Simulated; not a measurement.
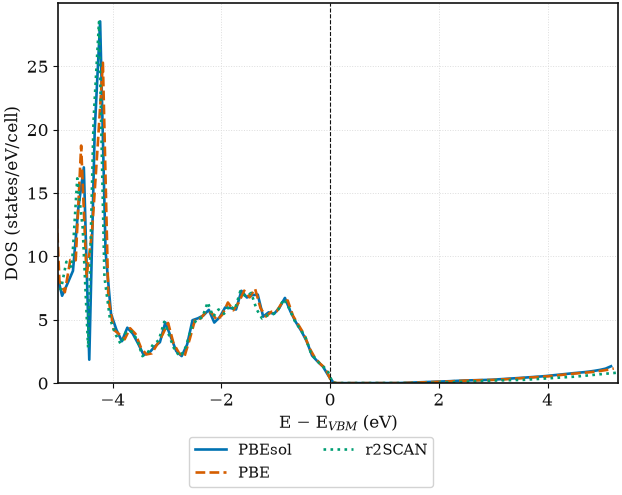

Total densities of states of MgZn₂O₃, space group P3m1 (No. 156), 6 atoms in the cell, by three methods on the same cell. Each is counted from its own valence-band top.

### What changes from one method to the other?

PBEsol gives a gap of 1.13 eV, PBE gives a gap of 1.24 eV and r2SCAN gives a gap of 1.69 eV.

Settings. PBEsol: DFT PBEsol, scalar-relativistic, plane waves, PAW, no spin polarisation, 12×12×4 k mesh, 420 eV cutoff, Gaussian smearing of 0.02 eV. PBE: DFT PBE, scalar-relativistic, plane waves, PAW, no spin polarisation, 12×12×4 k mesh, 420 eV cutoff, Gaussian smearing of 0.02 eV. r2SCAN: DFT r2SCAN, scalar-relativistic, plane waves, PAW, no spin polarisation, 12×12×4 k mesh, 500 eV cutoff.

The structure is an invented one, so it need not be a known or stable phase.

Time and hardware: 3 timed runs behind this (inputs of 6 atoms) took 3.2 to 4.3 min of wall time each, on one thread of AMD EPYC (Zen 3). The hosts were shared, so the times are rough. The program was a development build.
